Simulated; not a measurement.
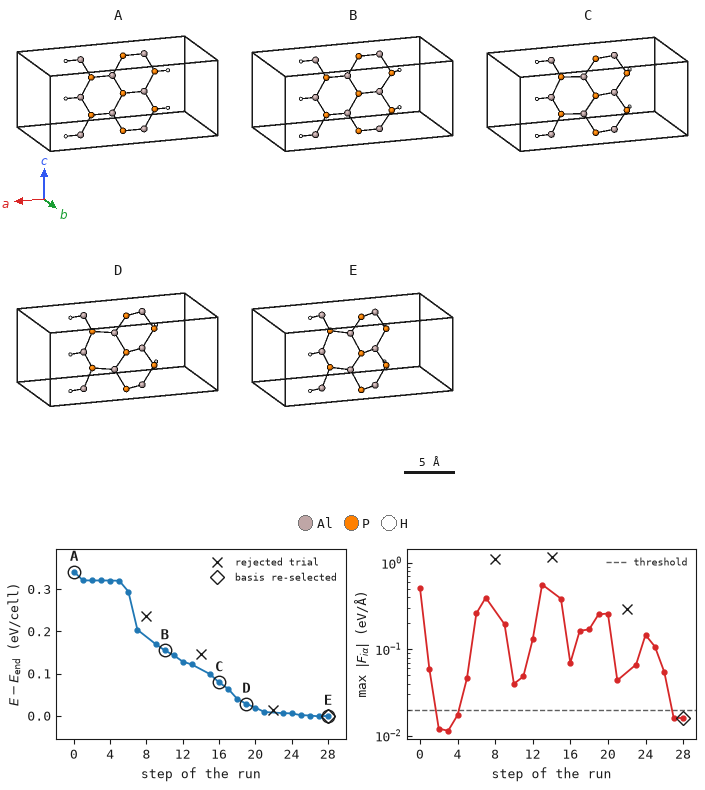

Frames of a relaxation of a wire of composition Al3P3H2, marked on the history of the run. A ball-and-stick model of the 2 repeat of the cell, with the vacuum cut short, seen from a free direction.

Case: zigzag ribbon, 3 formula units a period, edges capped with H.

Theory: DFT PBE, scalar-relativistic, plane waves, PAW.

Input
```yaml
crystal:
  lattice:
    - [20.0, 0.0, 0.0]
    - [0.0, 9.3, 0.0]
    - [0.0, 0.0, 3.9395177519]
  atoms:
    - { symbol: Al, position: [0.3533449005, 0.4998658815, 1.0] }
    - { symbol: Al, position: [0.5239310231, 0.4998658815, 0.5] }
    - { symbol: Al, position: [0.6945171457, 0.4998658815, 1.0] }
    - { symbol: P, position: [0.2964828597, 0.5001341185, 0.5] }
    - { symbol: P, position: [0.4670689823, 0.5001341185, 1.0] }
    - { symbol: P, position: [0.6376551049, 0.5001341185, 0.5] }
    - { symbol: H, position: [0.7745170976, 0.5000545746, 1.0] }
    - { symbol: H, position: [0.2254829024, 0.4999666534, 0.5] }
basis:
  ecutwfc: 420
kpoints:
  mp_grid: { grid: [1, 1, 14] }
hamiltonian:
  xc: pbe
scf:
  occupations: { method: gaussian, width: 0.05 }
output:
  forces: true
  stress: true
  eigenvalues: true
  populations: true
  write_density: true
  write_potential: true
  elf: true
  volumetric_format: npy
relax:
  adjacent_minimum: "off"
  f_tol: 0.02
  max_steps: 45
  cell: { fix: [a, b, alpha, beta, gamma], stress_tol: 0.03 }
```

Run as
```bash
dft run input.yaml --threads 4 --pin off --max-ram 11264MiB --backend cpu --events-out ev --progress --plain --runs-dir out
```

**Describe the path.**

The atom that moves furthest relative to the centre of the atoms is H8 (2.00 Å). By element the largest moves are H 2.00 Å, P 1.62 Å, Al 0.92 Å. Along the periodic axis the drawn cell goes c 7.879 → 7.654 Å (−2.9 %). Near-neighbour distances that change, for instance: Al2–P5 2.274 → 2.328 Å, Al1–P4 2.274 → 2.316 Å, Al1–P5 2.274 → 2.301 Å, Al3–H7 1.600 → 1.591 Å. Among the angles between lasting bonds that change: Al1–P5–Al2 120.0° → 91.9°, Al2–P6–Al3 120.0° → 97.5°, Al1–P4–H8 120.0° → 103.3°. Over 24 accepted moves (28 points after the start) the energy falls by 0.341 eV per cell of the calculation. Largest force component: 0.52 eV/Å at the start, 0.016 eV/Å at the end. The line search rejected the trial steps at points 8, 14, 22 of the run, counted from 0. The SCF was repeated once at an unchanged geometry on a basis and grid sized afresh for the cell, which shifted the energy by 1.1 meV per cell of the calculation at most. From step 0 to 10: P4 moves most (0.49 Å), energy −0.186 eV per cell of the calculation. From step 10 to 16: P5 moves most (0.72 Å), energy −76.0 meV per cell of the calculation. From step 16 to 19: P atoms move most (0.48 Å), energy −50.7 meV per cell of the calculation. From step 19 to 28: H8 moves most (0.68 Å), energy −28.6 meV per cell of the calculation.

Run time: the PBE cell relaxation behind this (8 atoms in its input) took 3.8 min of wall time on 4 threads of AMD EPYC 7R43 (Zen 3), with a peak memory of 0.98 GiB. The host was shared, so the time is rough. The program was a development build.
